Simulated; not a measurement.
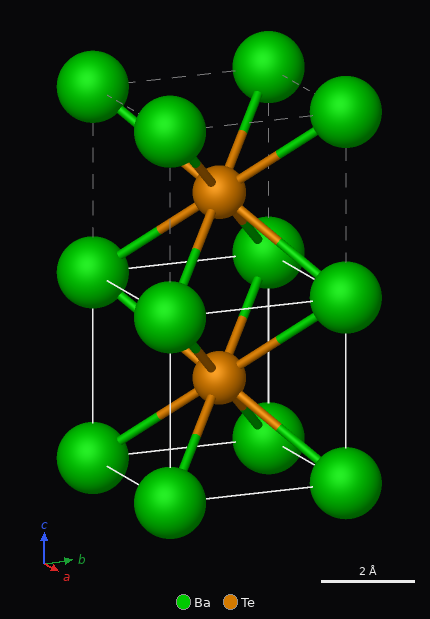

View slightly off an axis, drawn as a ball-and-stick model. Shown are 1×1×2 repeats of the simulation cell, one of them outlined in solid lines.

The program read this input:
```yaml
crystal:
  lattice:
    - [4.145, 0.0, 0.0]
    - [0.0, 4.145, 0.0]
    - [0.0, 0.0, 4.145]
  atoms:
    - { symbol: Ba, position: [0.0, 0.0, 0.0] }
    - { symbol: Te, position: [0.5, 0.5, 0.5] }
basis:
  ecutwfc: 500
kpoints:
  mp_grid: { grid: [8, 8, 8] }
hamiltonian:
  xc: r2scan
  dispersion: d3bj
scf:
  occupations: { method: gaussian, width: 0.02 }
output:
  forces: true
  stress: true
  eigenvalues: true
```
Run as:
```sh
dft run input.yaml --threads 1 --pin off --max-ram 2560MiB --backend cpu --events-out ev --progress --plain --runs-dir out
```

Method used: DFT r2SCAN+D3(BJ), scalar-relativistic, plane waves, PAW. It ran with 500 eV cutoff, an 8×8×8 mesh of k-points, Gaussian smearing of 0.02 eV, no spin polarisation.

### What does the calculation say: metal or gapped?

A semiconductor at this level, with a gap of 1.04 eV on the k-mesh (the true edges may lie between mesh points, so the gap can be somewhat smaller).

### State the hydrostatic pressure.

The computed pressure is 1.9 GPa (compressed: it would expand).

The initial geometry was a structure type filled with these elements by a generator (whether the compound takes this form wasn't checked). Earlier steps of the study may have refined or changed the cell and positions. It was run through an electronic-structure code as a DFT input.

Run time: the r2SCAN+D3(BJ) single point behind this (2 atoms in its input) took 3.7 s of wall time on one thread of Intel Xeon 6975P-C (Granite Rapids), with a peak memory of 0.54 GiB. The host was shared, so the time is rough. The program was a development build.
